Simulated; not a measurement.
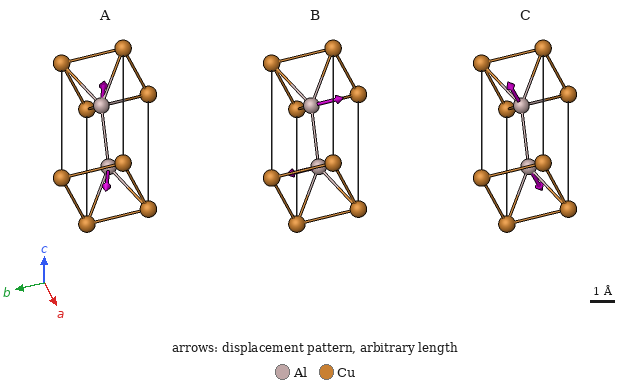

Three optical modes of solid Al2Cu (a generated structure) at the zone centre, in no order. The purple arrows are the displacements of the atoms (eigenvector over the root of the mass), of arbitrary overall length and sign. The picture is a ball-and-stick view of the conventional cell, seen from a free direction. Lengths and directions refer to the drawn axes.

Level of theory: DFT PBE, scalar-relativistic, plane waves, PAW. Set-up: plane-wave cutoff 420 eV; k-point mesh 16 × 16 × 8; occupations fermi dirac; smearing width 0.15 eV; no spin polarisation.

The frequencies depend somewhat on the k-mesh and the smearing.

### Rank the modes by frequency, softest first.

B (132 cm⁻¹), C (184 cm⁻¹), A (317 cm⁻¹). B, B_g: The Cu atoms stay at rest; all motion is along b; atoms of one kind move against one another, with no net shift of their sublattice. C, A_g: The Cu atoms stay at rest; all motion is along a; atoms of one kind move against one another, with no net shift of their sublattice. A, A_g: The Cu atoms stay at rest; all motion is along [1 0 2]; atoms of one kind move against one another, with no net shift of their sublattice. The crystal is metallic in this run.

Time and hardware: the PBE phonon run behind this took 4.3 min of wall time on one thread of Arm Neoverse V2, with a peak memory of 1.5 GiB. Launch command: `dft run input.yaml --threads 1 --pin off --max-ram 3072MiB --backend cpu --events-out ev --progress --plain --runs-dir out`. The host was shared with other jobs. The program was a development build.
